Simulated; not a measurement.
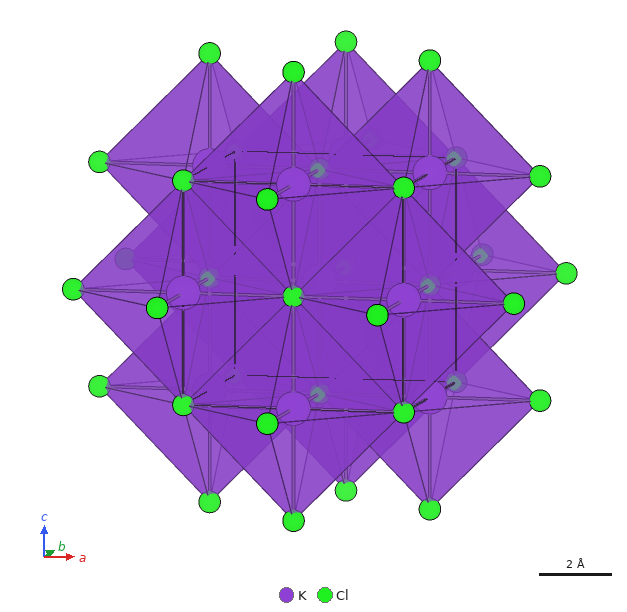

The crystal in a polyhedral representation, seen slightly off an axis. The parallelepiped is the conventional unit cell. A few atoms beyond the faces are included. Cell: a = 6.29 Å, b = 6.29 Å, c = 6.29 Å, α = 90.00°, β = 90.00°, γ = 90.00°.

Origin of the cell: a generated cell, made by putting these elements into a known structure type (the compound may or may not exist in this form), with the atoms shaken. The picture shows the end point of a geometry optimisation with the program, DFT, PAW plane waves, r2SCAN.

Question: What structure is drawn here?

Answer: The material is KCl. It belongs to space group Fm-3m (No. 225) and has a face-centred cubic lattice. In terms of structure types, this is rock salt (NaCl type). Atoms per cell: 8 (4 K, 4 Cl). The polyhedra are KCl6 octahedra; they share corners and edges. Around each K lie six Cl in an octahedral arrangement at about 3.1 Å. Each Cl is bonded to six K in an octahedral arrangement at about 3.1 Å.

Level of theory and settings: unnamed code, DFT, PAW plane waves, r2SCAN, E_cut = 500 eV, k-points about 0.35 Å⁻¹ apart, Methfessel-Paxton smearing of 0.2 eV, no spin polarisation.

Question: What is the electronic character?

Answer: An insulator at this level, with a gap of 5.82 eV on the k-mesh.

Question: Give the Bader charge of each element.

Answer: K +0.85 e; Cl -0.85 e.

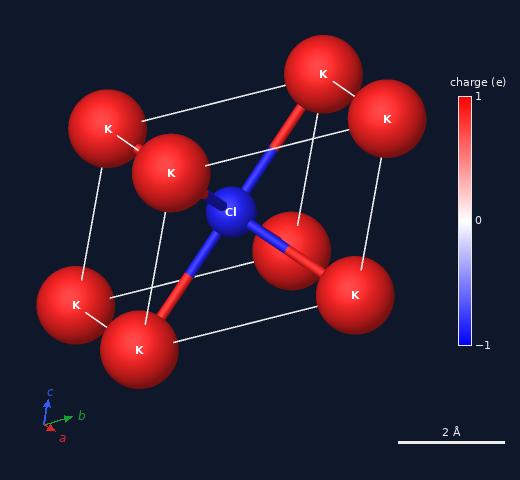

The atoms coloured by those charges. The run's cell of 2 atoms is drawn, so axes and origin can differ from the first picture.

Question: Does this geometry sit at a stationary point of the energy?

Answer: Yes. All forces vanish to within 0.01 eV/Å. The pressure is 0.0 GPa, close to zero.

The run behind this (2 atoms in its input) took 38 s on 2 threads (processor not recorded). Launch command: `dft run input.yaml --threads 2 --pin off --max-ram 2560MiB --backend cpu --events-out ev --progress --plain --runs-dir out`. The program was a development build.
